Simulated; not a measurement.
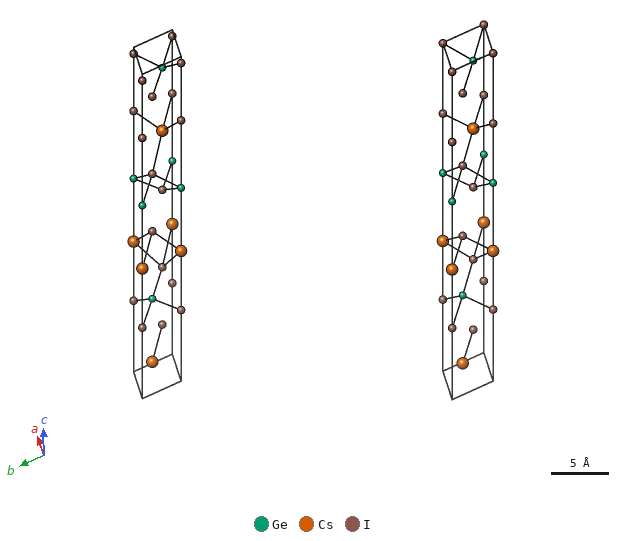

Two geometries of solid CsGeI3 (built on the BiSbTe3-160 type type), drawn at one scale. One is the start of a relaxation, the other its converged end. The picture is a ball-and-stick view of the conventional cell (3 times the calculation's cell), seen from a free direction. Lengths and directions refer to the drawn axes.

Computed with DFT, PBEsol, plane waves, PAW. Set-up: plane-wave cutoff 420 eV; k-point mesh 6 × 6 × 6; occupations fermi dirac; smearing width 0.03 eV; no spin polarisation; cell and atoms relaxed; force threshold 0.01 eV/Å; at most 120 steps.

> Which geometry has the lower energy?

The left one is the relaxed one. The atom that moves furthest relative to the cell is an I atom (0.67 Å along +c). Largest moves by element: I 0.67 Å, Ge 0.26 Å, Cs 0.17 Å. Cell: a = b 4.741 → 4.487 Å (−5.4 %), c 34.691 → 34.253 Å (−1.3 %). Volume −11.6 %. Some distances before and after: Cs–I 3.544 → 3.956 Å, Ge–I 3.472 → 3.137 Å, Ge–I 3.277 → 2.985 Å, Cs–I 3.328 → 3.510 Å. Among the angles between lasting bonds that change: Cs–I–Cs 84.0° → 69.1°, I–Cs–I 84.0° → 69.1°, I–Cs–I 92.5° → 105.6°. The space group stays R3m (No. 160). The energy falls by 217 meV per atom in 8 accepted moves (9 points after the start). The largest force component goes from 1.6 to 0.0021 eV/Å. The pressure goes from −0.94 to 0.00 GPa. The SCF was repeated once at an unchanged geometry on a basis and grid sized afresh for the cell, which shifted the energy by 0.5 meV per atom at most. The run took 3.7 min on 2 threads of Intel(R) Xeon(R) Processor @ 2.50GHz (Skylake/Cascade Lake), with other jobs on the host, peak memory 0.65 GiB.
